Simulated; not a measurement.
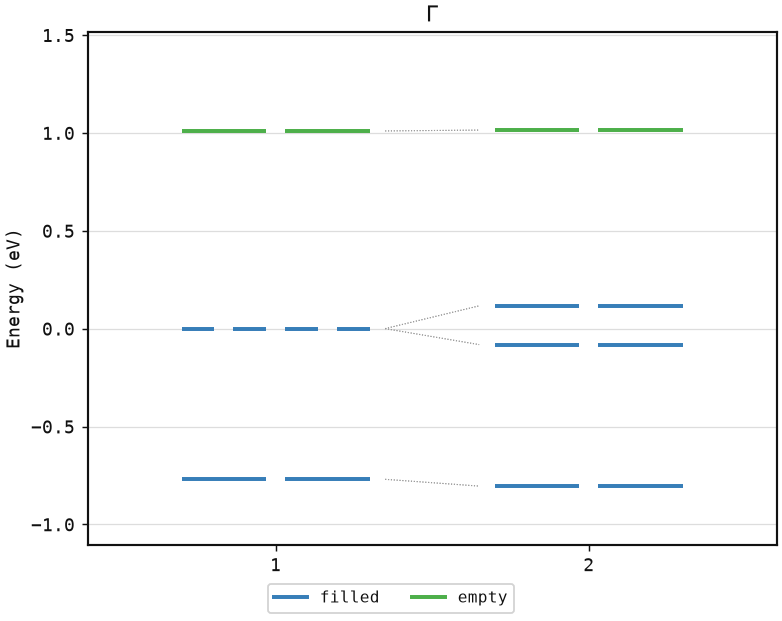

Levels at Γ, each bar one state with spin counted. Zero is the valence top without spin-orbit coupling, and the two sets are aligned on the mean of the six top valence states at Γ.

System: GaAs (wurtzite type before straining), space group P6_3mc, 4 atoms in the cell, relaxed with r2SCAN, then under −4 % epitaxial xy strain; a = 3.835 Å, c = 6.686 Å (hexagonal axes). Run without spin-orbit coupling: r2SCAN, built-in PAW set, 12×12×4 k mesh, 500 eV cutoff, fixed occupations. Run with it: r2SCAN, built-in PAW set, 12×12×4 k mesh, 500 eV cutoff, Fermi-Dirac smearing of 0.02 eV. Neither carries moments.

**Which column includes spin-orbit coupling?**

Column 2: it splits levels that are degenerate in column 1.

**How does spin-orbit coupling change the valence top at Γ?**

Without it a twofold level lies 0.770 eV above a single one. The coupling mixes them into three pairs, the lower two 0.198 and 0.921 eV under the top one.

**What happens to the direct gaps?**

The vertical gap goes from 1.01 to 0.90 eV at Γ.

**And the smallest gap over all k points computed?**

It narrows from 1.01 eV (valence top at Γ, conduction bottom at Γ) to 0.90 eV.

The PAW data sets were made with another functional. LDA, GGA and most meta-GGA functionals understate gaps. The usual form of GaAs is zincblende.

Run times: of two timed runs behind this (inputs of 4 atoms), the shorter needed 12 s of wall time and the longer 16 s, on 2 threads of AMD EPYC 7R13 (Zen 3), plus one NVIDIA H100 GPU for one of the runs. Among them: r2SCAN single point, 16 s on 2 threads. The hosts were shared with other jobs. The program was a development build.
